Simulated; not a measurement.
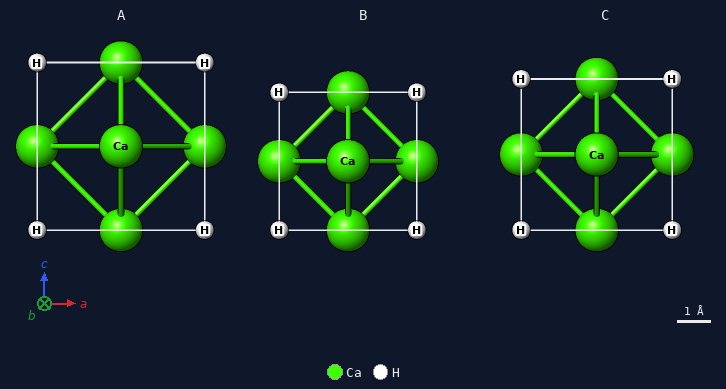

3 geometries from one relaxation of solid Ca3H (a generated structure, set up in Pm-3m) (coarse preliminary run), in shuffled order. Style: ball-and-stick. Shown: the cell of the calculation, along the b axis.

These are results of DFT PBE, scalar-relativistic, plane waves, PAW, not measurements. (plane-wave cutoff 420 eV; k-point mesh 4 × 4 × 4; occupations gaussian; smearing width 0.1 eV; no spin polarisation; cell and atoms relaxed; force threshold 0.04 eV/Å; at most 70 steps)

Order the frames from highest to lowest energy.

Answer. B, C, A. They are steps 0, 2, 8, at +2.916 eV per cell of the calculation, +0.788 eV per cell of the calculation relative to the last. No atom moves by more than 0.005 Å relative to the cell. The volume changes by +80.3 %, with a = b = c 4.205 → 5.118 Å (+21.7 %). Some distances before and after: Ca–Ca 2.974 → 3.619 Å. The space group stays Pm-3m (No. 221). The energy falls by 2.916 eV per cell of the calculation in 6 accepted moves (8 points after the start). All forces vanish by symmetry, so only the cell relaxes. Pressure: 22.09 GPa at the start and 0.31 GPa at the end. At 2 points the geometry stayed and the basis and grid were re-selected for the new cell (energy shift of 88.5 meV per cell of the calculation at most each time). The run took 8.5 s on 1 thread of Arm Neoverse V2, with other jobs on the host, peak memory 0.33 GiB.

Limits of the set-up: the k-point mesh may be coarse for a cell with partly filled bands.
